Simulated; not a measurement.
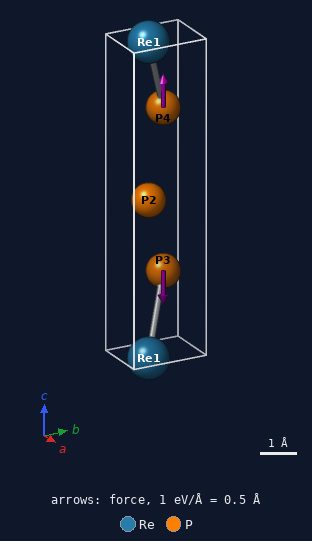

Starting geometry of a crystal of ReP3 (a generated structure, set up in P-6m2) (coarse preliminary run) with the computed forces as purple arrows. Style: ball-and-stick. Shown: the cell of the calculation, slightly off an axis.

Level of theory: DFT PBE, scalar-relativistic, plane waves, PAW.

Input file:
```yaml
crystal:
  lattice:
    - [2.90340043, 0.0, 0.0]
    - [-1.45170022, 2.51441853, 0.0]
    - [0.0, 0.0, 9.00918817]
  atoms:
    - { symbol: Re, position: [0.66666667, 0.33333333, 0.0] }
    - { symbol: P, position: [0.66666667, 0.33333333, 0.5] }
    - { symbol: P, position: [0.33333333, 0.66666667, 0.24192345] }
    - { symbol: P, position: [0.33333333, 0.66666667, 0.75807655] }
basis:
  ecutwfc: 420
kpoints:
  mp_grid: { grid: [6, 6, 2] }
hamiltonian:
  xc: pbe
scf:
  occupations: { method: gaussian, width: 0.1 }
  lower_state_search: "off"
output:
  forces: true
  stress: true
  eigenvalues: true
relax:
  adjacent_minimum: "off"
  f_tol: 0.04
  max_steps: 70
  cell: { stress_tol: 0.4 }
```

Command:
```bash
dft run input.yaml --threads 1 --pin off --max-ram 2560MiB --backend cpu --events-out ev --progress --plain --runs-dir out
```

Is this structure relaxed? If not, where do the atoms go?

Answer. It isn't relaxed: the largest force vector, on P atoms, is 1.95 eV/Å. Measured relative to the changing cell, the final displacements run against the starting forces (cosine between the two patterns −1.00). After 13 accepted moves (17 points after the start) the energy has fallen by 2.041 eV per cell of the calculation. The largest force component goes from 1.9 to 0.021 eV/Å. Pressure: −17.62 GPa at the start and 0.03 GPa at the end. The line search rejected the trial steps at points 7, 12, 13 of the run, counted from 0. The SCF was repeated once at an unchanged geometry on a basis and grid sized afresh for the cell, which shifted the energy by 1.2 meV per cell of the calculation at most. The largest moves relative to the cell, 0.049 Å, are those of P3 and P4. P3 goes along +c. Re stays in place. Cell: a = b 2.903 → 3.091 Å (+6.4 %), c 9.009 → 6.865 Å (−23.8 %). Volume −13.7 %. Near-neighbour distances that change, for instance: P2–P3 2.866 → 2.481 Å, Re1–P3 2.750 → 2.471 Å, Re1–Re1 2.903 → 3.091 Å. Among the angles between lasting bonds that change: Re1–P3–Re1 63.7° → 77.4°. The space group stays P-6m2 (No. 187).

Time and hardware: the PBE cell relaxation behind this (4 atoms in its input) took 37 s of wall time on one thread of Arm Neoverse V1, with a peak memory of 0.32 GiB. The host was shared, so the time is rough. The program was a development build.
